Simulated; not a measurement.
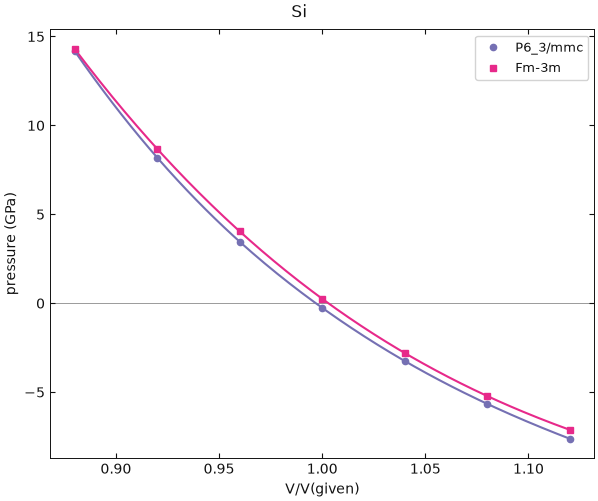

The picture above shows the pressure against V/V(given), with one curve for each structure, for Si.

Method: plane-wave DFT, scalar-relativistic PAW made under PBE with cores redone for the functional, no dispersion; the given relaxed cell is scaled uniformly, energy at zero smearing counts from the unscaled cell, pressure at the given Fermi-Dirac smearing is positive in compression. Level: revPBE, no spin polarisation.

- wave cutoff: 420 eV
- smearing width: 0.1 eV

Settings that differ: P6_3/mmc: k mesh 15×15×8; Fm-3m: k mesh 16×16×16; V(given) differs: P6_3/mmc 14.52 Å³/atom, Fm-3m 14.57 Å³/atom.

Q: For P6_3/mmc: what does the pressure do across the range?

A: It falls from 14.18 GPa at V/V(given) 0.88 to −7.62 GPa at 1.12, and changes sign near 1.00.

Q: For Fm-3m: how does the pressure vary with V/V(given)?

A: It falls from 14.30 GPa at V/V(given) 0.88 to −7.12 GPa at 1.12, and changes sign near 1.00.

The computed values:

P6_3/mmc:
```tsv
V/V(given)	pressure (GPa)
0.88	14.18
0.92	8.19
0.96	3.46
1.00	-0.26
1.04	-3.25
1.08	-5.66
1.12	-7.62
```

Fm-3m:
```tsv
V/V(given)	pressure (GPa)
0.88	14.30
0.92	8.68
0.96	4.04
1.00	0.25
1.04	-2.80
1.08	-5.22
1.12	-7.12
```

Timing: 14 timed runs behind this (revPBE equation of state) needed 0.72 to 1.8 s of wall time each (median 1.1 s), on 2 threads of Arm Neoverse V2 or Intel Xeon Platinum 8488C (Sapphire Rapids). The hosts were shared, so the times are rough. The program was a development build.
